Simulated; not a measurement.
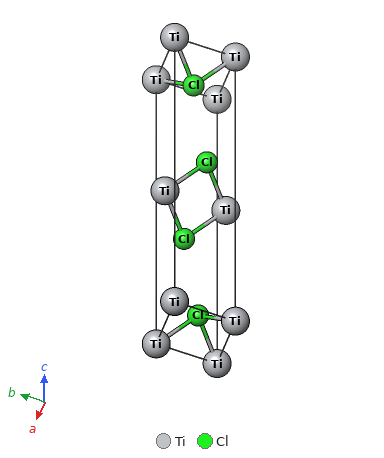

Figure: ball-and-stick view from a general direction. Atoms at the boundary of the unit cell (the box) are drawn once for each face, edge or corner they touch.

TiCl2, a = 3.68 Å, b = 3.68 Å, c = 13.55 Å, α = 97.75°, β = 90.02°, γ = 120.00°.

Electronic-structure method: DFT, PAW plane waves, r2SCAN. Parameters: 500 eV cutoff, k-points about 0.33 Å⁻¹ apart, Gaussian smearing of 0.049 eV, collinear spins. The state is ferromagnetic, in a cell of 6 atoms.

> How large a gap does the method give, if there is one?

A semiconductor at this level, with a gap of 0.51 eV on the k-mesh (the true edges may lie between mesh points, so the gap can be somewhat smaller).

The cell started as a generated cell, made by putting these elements into a known structure type (the compound may or may not exist in this form). The geometry was optimised with the program, DFT, PAW plane waves, r2SCAN.

Run time: the run behind this (6 atoms in its input) needed 10 min on 2 threads of Arm Neoverse V1, with a peak memory of 1 GiB. The host was shared, and the program was a development build.
